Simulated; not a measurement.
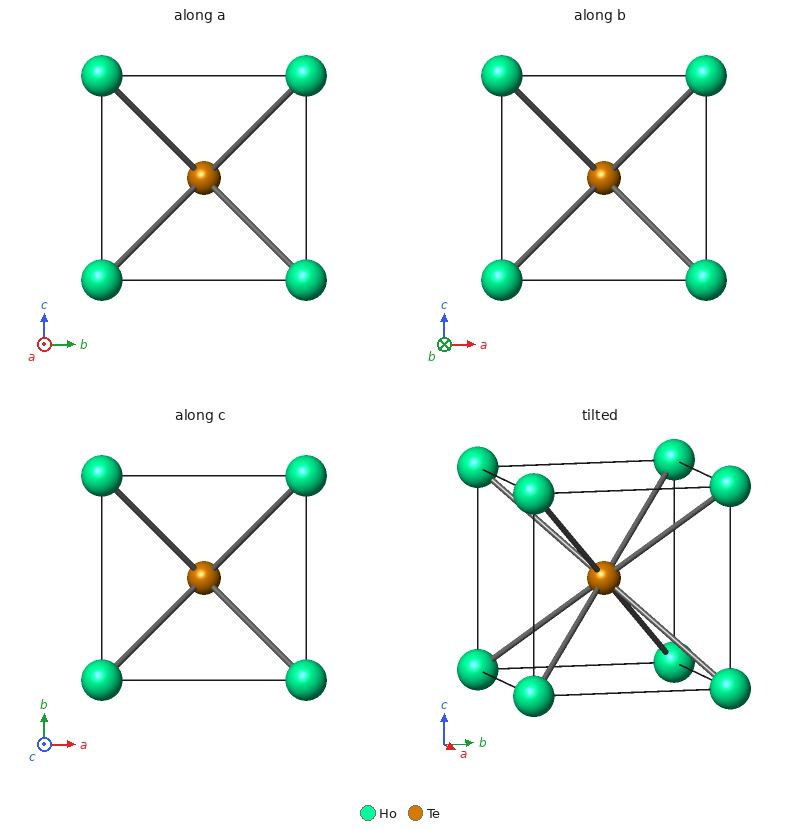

Shown here is a ball-and-stick view of the crystal, taken along the a axis, along the b axis, along the c axis and slightly off an axis. The parallelepiped is the conventional unit cell.

Lattice parameters: a = 3.922 Å, b = 3.922 Å, c = 3.922 Å, α = 90.00°, β = 90.00°, γ = 90.00°.

Convert the drawing into a table of Wyckoff sites.

Space group Pm-3m (No. 221).
```json
{"atom": "Ho", "site": "1a", "x": "0.0000", "y": "0.0000", "z": "0.0000"}
{"atom": "Te", "site": "1b", "x": "0.5000", "y": "0.5000", "z": "0.5000"}
```

The model was built from a structure type filled with these elements by a generator (whether the compound takes this form wasn't checked). The cell was then set to another volume. An electronic-structure calculation with the program was run on it.

Cost: the PBE+U single point behind this (2 atoms in its input) took 37 s on 2 threads of Arm Neoverse V2, with a peak memory of 0.73 GiB. The host was shared with other jobs. The program was a development build.
